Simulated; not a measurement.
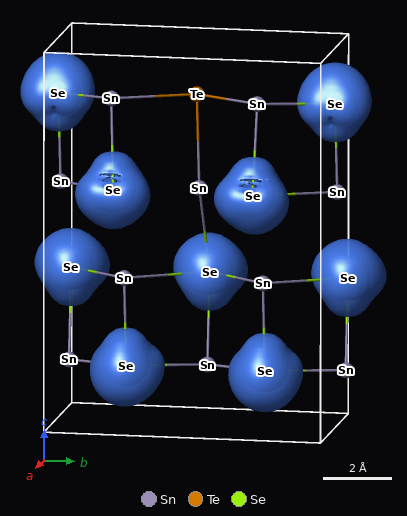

Figure 1: Sn8TeSe7. Isosurface of the electron localisation function at 0.75 (blue), seen slightly off an axis. Core shells and regions of very low density are left out. Sticks mark near contacts.

Space group Pm; a generated structure, not necessarily the stable one.

Level of theory: DFT r2SCAN, scalar-relativistic, plane waves, PAW.

Describe the localisation domains.

The ELF exceeds this value in seven regions wrapped around Se (the valence shell of each), counted in one cell of 16 atoms. Any copies at cell faces, edges or corners count once. Profiles from the grid: Sn–Se (2.76 Å): the ELF is about 0.55 at the midpoint. Sn–Te (2.96 Å): the ELF peaks at about 0.70 in the valence shell of Te, 1.3 Å from its nucleus, and is about 0.65 at the midpoint.

Run time: the run behind this (16 atoms in its input) took 7.9 min of wall time on 4 threads of Intel Xeon at 2.5 GHz (Skylake/Cascade Lake), with a peak memory of 4 GiB. The host was shared, and the program was a development build.
